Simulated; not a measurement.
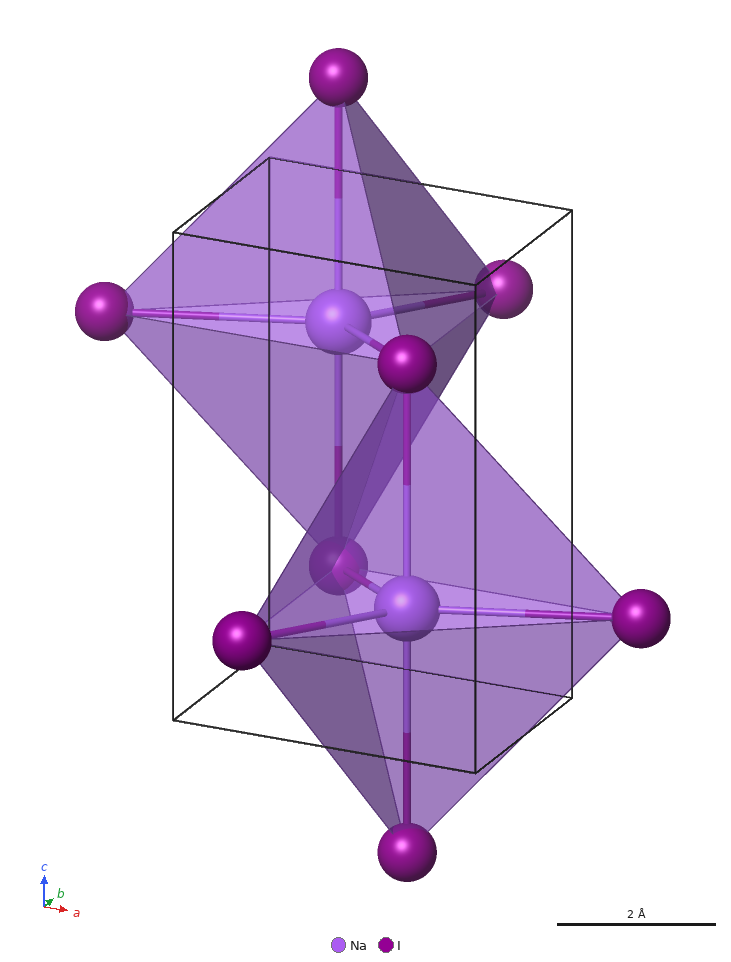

We look at a polyhedral model of the crystal slightly off an axis. One conventional unit cell is framed, with atoms on its boundary repeated. Some neighbours outside the box are added.

NaI, space group P6_3/mmc (No. 194), a = 5.281 Å, b = 5.281 Å, c = 6.298 Å, α = 90.00°, β = 90.00°, γ = 120.00°. The structure was taken from a structure type filled with these elements by a generator (whether the compound takes this form wasn't checked). The cell was then strained or its atoms displaced on purpose. The program was used for an electronic-structure calculation on it.

This one geometry was computed with an electronic-structure code (DFT, plane waves, PAW) at three levels of theory: PBE, r2SCAN and HSE06. It was relaxed with r2SCAN and then strained.

### How does the band gap change with the level of theory?

PBE: a gap of 3.68 eV, direct; r2SCAN: a gap of 4.30 eV, direct; HSE06: a gap of 4.66 eV, direct.

### Collect the results in a table.

| level | cutoff (eV) | k-mesh of the run's cell | gap (eV) | pressure (GPa) |
| --- | --- | --- | --- | --- |
| PBE | 420 | 6×6×4 | 3.68 | 1.6 |
| r2SCAN | 500 | 6×6×4 | 4.30 | 1.2 |
| HSE06 | 420 | 6×6×4 | 4.66 | 1.4 |

Gaps are taken on the k-mesh, the band path or extra points of each run.

Wall-clock times with 4 atoms in the input: PBE single point, 5 s; r2SCAN single point, 8.3 s; HSE06 single point, 4.5 min. They ran on 4 threads of AMD EPYC (Zen 3). The times give a sense of scale, and aren't a controlled comparison. The hosts were shared, so the times are rough. The program was a development build.
